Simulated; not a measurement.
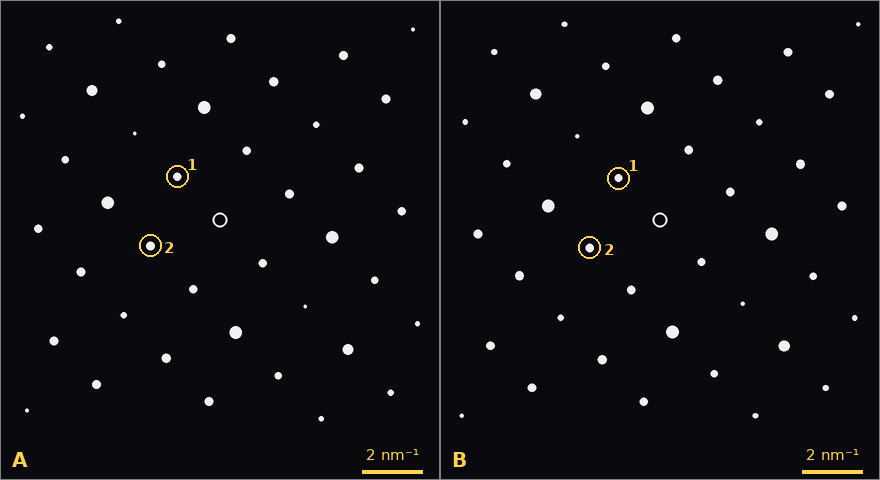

Kinematic electron diffraction patterns (300 kV, B = 0.5 Å², same scale) along [100] of the run's own cell, for the start and the end of one relaxation of BaAl4 with the program, DFT PBE, scalar-relativistic, plane waves, PAW. k mesh 10×10×10. The start is a generated model structure, and the relaxation ends in the nearest stationary point of its symmetry, not necessarily the ground state. Spot 1 is 0 0 -1 and spot 2 is 0 1 -1 in both.

Start structure:

```
Ba Al
1.0
    -3.56544    3.56544    2.35813
     3.56544   -3.56544    2.35813
     3.56544    3.56544   -2.35813
Ba Al
1 4
Cartesian
  0.0000 0.0000 0.0000
  1.2895 3.5654 0.0000
  0.0000 2.2759 2.3581
  2.2759 0.0000 2.3581
  3.5654 1.2895 0.0000
```

Q: Which pattern belongs to the start structure, and which to the relaxed one?

A: B is the start: its cell gives d(1) = 5.042 Å, d(2) = 3.934 Å and an angle of 67.0°. A is the relaxed structure, with d(1) = 4.901 Å (-2.8 %), d(2) = 4.009 Å (+1.9 %) and 65.9°.

Q: Summarise the relaxation behind the change.

A: The volume changed by -1.6 % to 23.61 Å³ an atom; with the mean shift removed, the atoms moved by up to 0.04 Å relative to the cell (Al most); the space group stayed I4/mmm (No. 139); the free energy fell by 11 meV an atom. Relaxed cell: a = 5.482 Å, b = 5.482 Å, c = 5.482 Å, α = 101.59°, β = 101.59°, γ = 126.75°.

The PBE cell relaxation behind this (5 atoms in its input) took 2 min of wall time on one thread of Intel Xeon Platinum 8259CL (Skylake/Cascade Lake), with a peak memory of 0.54 GiB. Command: `dft run input.yaml --threads 1 --pin off --max-ram 2560MiB --backend cpu --events-out ev --progress --plain --runs-dir out`. The host was shared, so the time is rough. The program was a development build.
